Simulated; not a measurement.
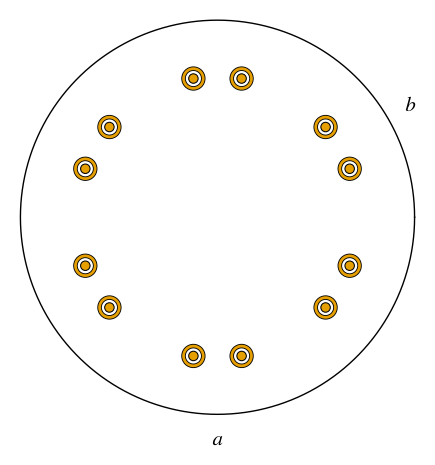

Stereographic projection: filled dots lie in the upper hemisphere, open rings in the lower. The c axis points at the viewer. The poles are all faces of one general form. Computed from the symmetry operations of a computed or model structure of composition Si, which need not be its known form.

**Name the crystal class.**

6/mmm (D6h), order 24, hexagonal system: one sixfold axis, six twofold axes, seven mirror planes, an inversion centre.

**Can such a crystal be piezoelectric, pyroelectric or chiral?**

It is centrosymmetric, so neither piezoelectric nor pyroelectric; it is not chiral.

Timing: the PBE relaxation behind this (3 atoms in its input) took 33 s of wall time on one thread of Intel Xeon Platinum 8259CL (Skylake/Cascade Lake). The host was shared, and the program was a development build.
